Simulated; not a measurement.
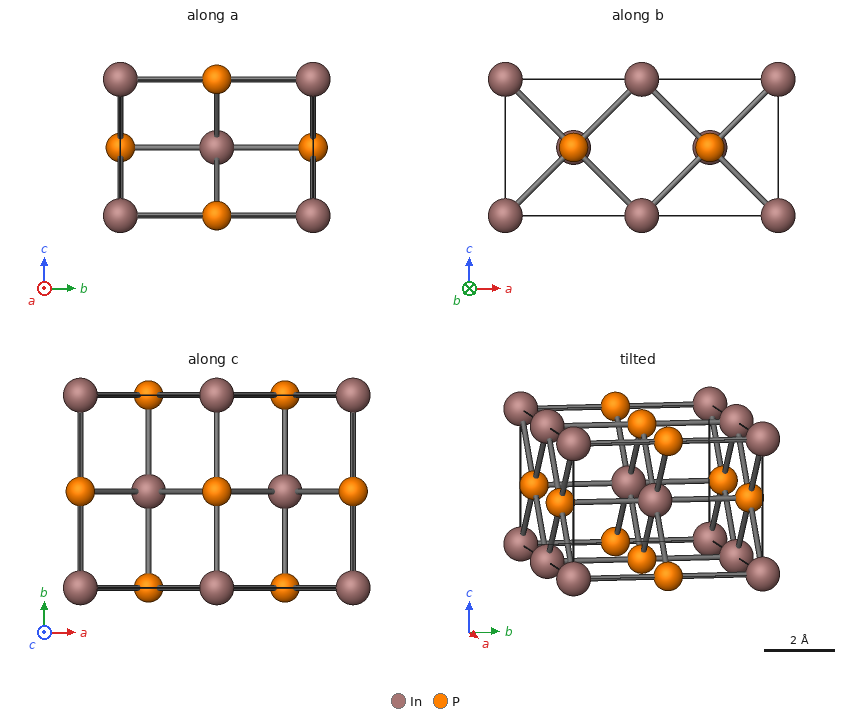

A ball-and-stick rendering, viewed along the a axis, along the b axis, along the c axis and slightly off an axis. Thin lines show the unit cell, with boundary atoms drawn in all their periodic places.

Lattice parameters: a = 7.8363 Å, b = 5.5368 Å, c = 3.9150 Å, α = 90.000°, β = 90.000°, γ = 90.000°.

Reconstruct the structure as a CIF in P1 with every atom of the cell.

```cif
data_structure
_symmetry_space_group_name_H-M 'P 1'
_symmetry_Int_Tables_number 1
_cell_length_a 7.8363
_cell_length_b 5.5368
_cell_length_c 3.9150
_cell_angle_alpha 90.000
_cell_angle_beta 90.000
_cell_angle_gamma 90.000
_cell_volume 169.87
loop_
_atom_site_label
_atom_site_type_symbol
_atom_site_fract_x
_atom_site_fract_y
_atom_site_fract_z
_atom_site_occupancy
In1 In 0.0000 0.0000 0.0000 1
In2 In 0.2500 0.5000 0.5000 1
In3 In 0.5000 0.0000 0.0001 1
In4 In 0.7500 0.5000 0.5000 1
P1 P 0.0000 0.5000 0.0003 1
P2 P 0.2500 0.0000 0.5000 1
P3 P 0.5000 0.5000 0.9998 1
P4 P 0.7500 0.0000 0.5000 1
```

The structure was taken from a structure type filled with these elements by a generator (whether the compound takes this form wasn't checked). A relaxation with the program, DFT PBE, scalar-relativistic, plane waves, PAW gave the geometry drawn.

Run time: the PBE cell relaxation behind this (8 atoms in its input) took 7.4 min of wall time on one thread of Arm Neoverse V1, with a peak memory of 0.85 GiB. Launch command: `dft run input.yaml --threads 1 --pin off --max-ram 2560MiB --backend cpu --events-out ev --progress --plain --runs-dir out`. The host was shared, so the time is rough. The program was a development build.
